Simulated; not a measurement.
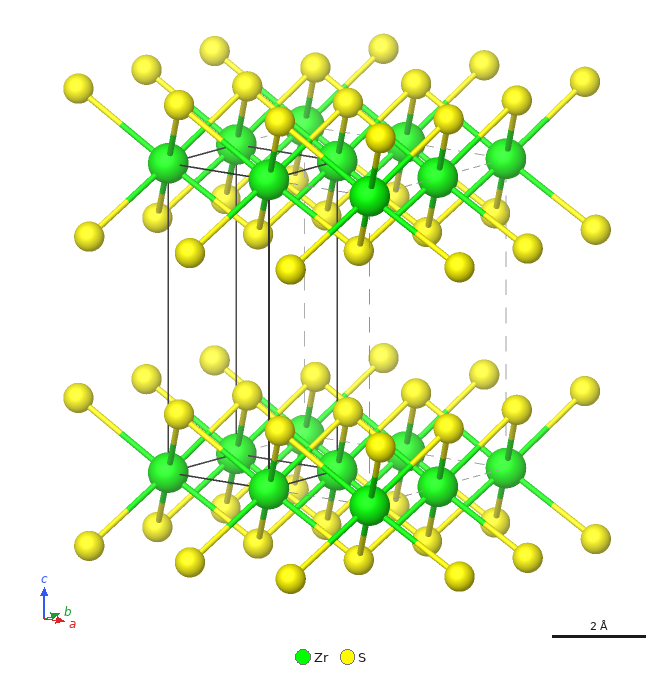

The image is a ball-and-stick drawing of a crystal, viewed slightly off an axis. Shown are 2×2×1 repeats of the unit cell, one of them outlined in solid lines. Some neighbours outside the box are added.

Cell constants: a = 3.685 Å, b = 3.685 Å, c = 6.758 Å, α = 90.00°, β = 90.00°, γ = 120.00°.

Bond cut-offs: S–Zr up to 3.27 Å (cut-off distances).

The composition is ZrS2.

How many neighbours does S have, and of what kind?

Answer. Each S has three Zr in a trigonal pyramidal arrangement at about 2.6 Å.

What are the neighbours of Zr?

Answer. Each Zr has six S in an octahedral arrangement at about 2.6 Å. Some metal-metal contacts may not be counted.

Does the bonding give isolated units, chains, sheets or a framework?

Answer. The contacts within bonding distance build ZrS2 layers parallel to (001).

Identify the parent structure behind the distortion.

Answer. Strictly the space group is P3m1 (No. 156, within 0.01 Å). It is a distorted form of a primitive hexagonal structure, space group P-3m1 (No. 164) within 0.25 Å: cadmium iodide (CdI₂, 1T) type.

The structure was taken from a structure type known for this compound. The cell was then strained or its atoms displaced on purpose. An electronic-structure calculation with the program was run on it.

At this level of theory the cell isn't at rest (forces up to 0.7 eV/Å), so its distances can differ from those at equilibrium, the more so the softer the solid.

Run time: a run of the PBE single point behind this (3 atoms in its input) needed 3.3 s of wall time on 2 threads of Arm Neoverse V2, with a peak memory of 0.41 GiB. Command: `dft run input.yaml --threads 2 --pin off --max-ram 2662MiB --backend cpu --events-out ev --progress --plain --runs-dir out`. The host was shared, so the time is rough. The program was a development build.
